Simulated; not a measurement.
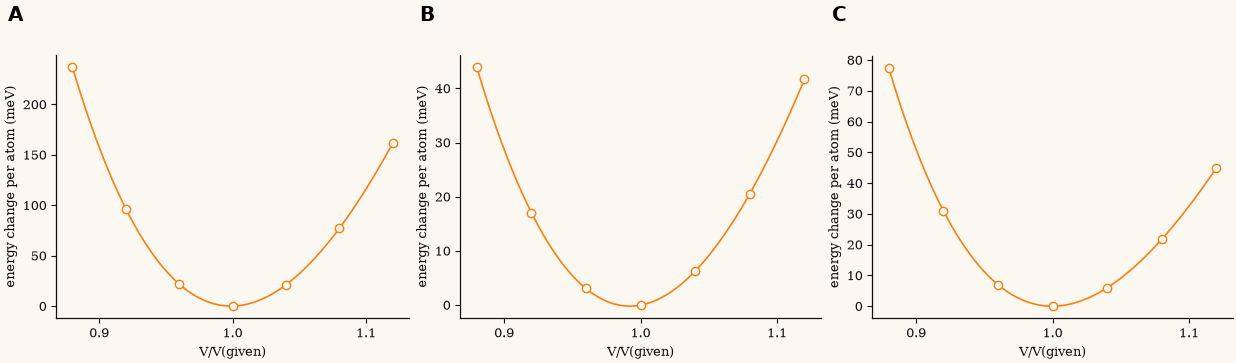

Each panel shows the energy change per atom against V/V(given) for one of these solids: Cd, P6/mmm (No. 191), 20.5 Å³/atom; La, P6_3/mmc (No. 194), 32.4 Å³/atom; Re, Fd-3m (No. 227), 21.5 Å³/atom.

Computed with an electronic-structure code: plane-wave DFT, scalar-relativistic PAW made under PBE with cores redone for the functional, no dispersion; the given relaxed cell is scaled uniformly, energy at zero smearing counts from the unscaled cell, pressure at the given Fermi-Dirac smearing is positive in compression. Level: LDA, no spin polarisation.

Match the panels to the solids.

Answer. A is Re (energy change per atom from 0 meV to 237 meV, V0 21.48 Å³/atom, B0 200 GPa); B is La (energy change per atom from 0.00 meV to 43.90 meV, V0 32.15 Å³/atom, B0 29.5 GPa); C is Cd (energy change per atom from 0.00 meV to 77.39 meV, V0 20.52 Å³/atom, B0 62.9 GPa).

Timing: 21 timed runs behind this (inputs of 2 to 4 atoms) took 0.95 to 6.3 s of wall time each (median 2.8 s), on 2 to 4 threads (processor not recorded). The program was a development build.
